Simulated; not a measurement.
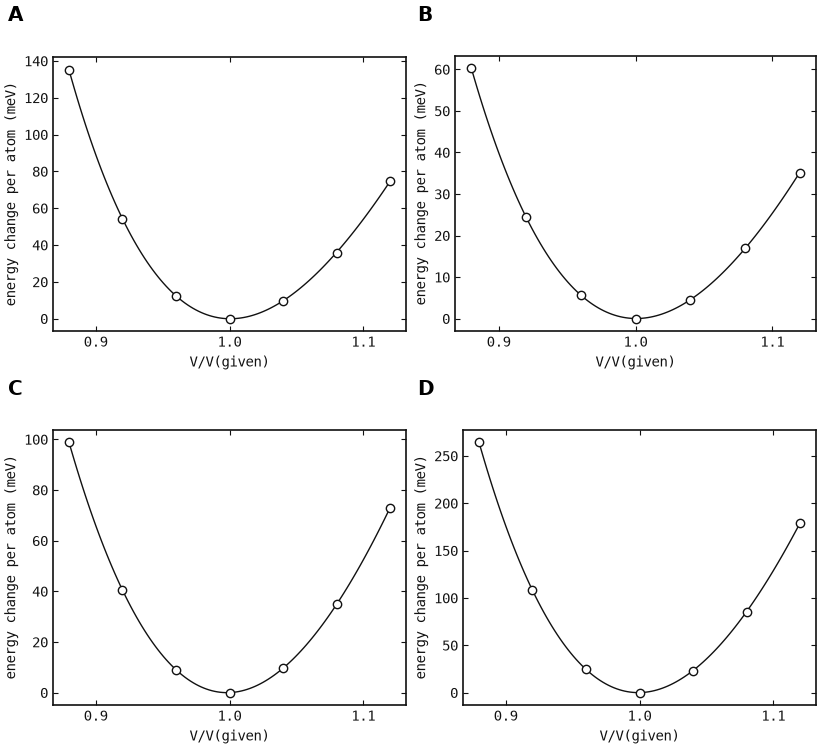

Each panel shows the energy change per atom against V/V(given) for one of these solids: Au, P6_3/mmc (No. 194), 18.5 Å³/atom; Ti, P6_3/mmc (No. 194), 18.0 Å³/atom; W, Im-3m (No. 229), 16.3 Å³/atom; Zn, P6_3/mmc (No. 194), 15.9 Å³/atom.

Calculation: plane-wave DFT, scalar-relativistic PAW made under PBE with cores redone for the functional, no dispersion; the given relaxed cell is scaled uniformly, energy at zero smearing counts from the unscaled cell, pressure at the given Fermi-Dirac smearing is positive in compression. Level: RPBE, no spin polarisation.

> Which panel belongs to which solid?

A is Au (energy change per atom from 0 meV to 135 meV, V0 18.53 Å³/atom, B0 119 GPa); B is Zn (energy change per atom from 0.00 meV to 60.27 meV, V0 15.87 Å³/atom, B0 63.5 GPa); C is Ti (energy change per atom from 0.00 meV to 98.88 meV, V0 17.98 Å³/atom, B0 104 GPa); D is W (energy change per atom from 0 meV to 264 meV, V0 16.33 Å³/atom, B0 293 GPa).

Run times: 28 timed runs behind this (RPBE equation of state) took 0.58 to 7.2 s of wall time each (median 3.9 s), on 2 to 4 threads (processor not recorded). The program was a development build.
